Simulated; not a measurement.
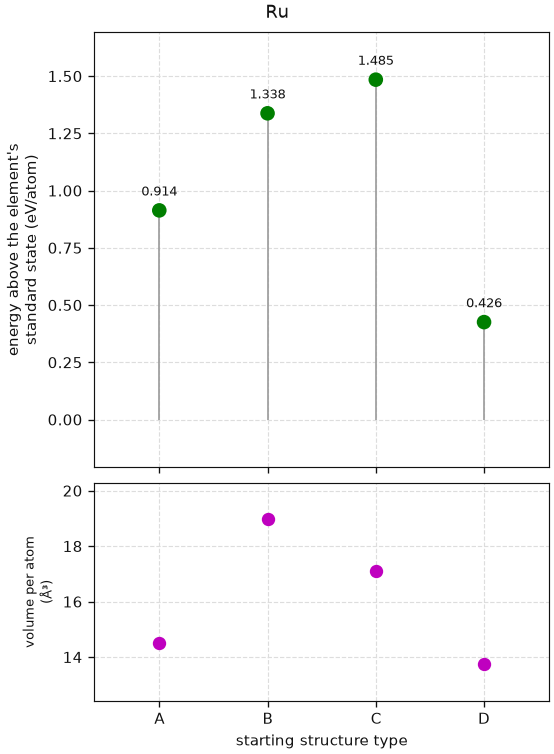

The figure shows the energy above the element's standard state of each starting structure type, with the volume per atom below, for Ru. The labels are replaced by letters. In alphabetical order the cases are: beta-tungsten (A15); graphite type; lonsdaleite type; simple hexagonal.

How it was computed, with an electronic-structure code: a formula put on the sites of a structure type, uncorrected energy per atom over the elements' standard states (H N O F Cl as gases), plane-wave PAW DFT, cell and atoms relaxed at 0 K and 0 GPa, spin start parallel or as listed, metals to 4 meV/atom. Level: PBEsol, no spin polarisation.

- wave cutoff: 420 eV

The names give the starting types; a cell can relax into another structure.

Which letter stands for which starting structure type?

Answer. A: simple hexagonal (0.914 eV/atom); B: lonsdaleite type (1.338 eV/atom); C: graphite type (1.485 eV/atom); D: beta-tungsten (A15) (0.426 eV/atom).

Time and hardware: 4 timed runs behind this (PBEsol cell relaxation) needed 47 to 86 s of wall time each, on one thread (processor not recorded). The program was a development build.
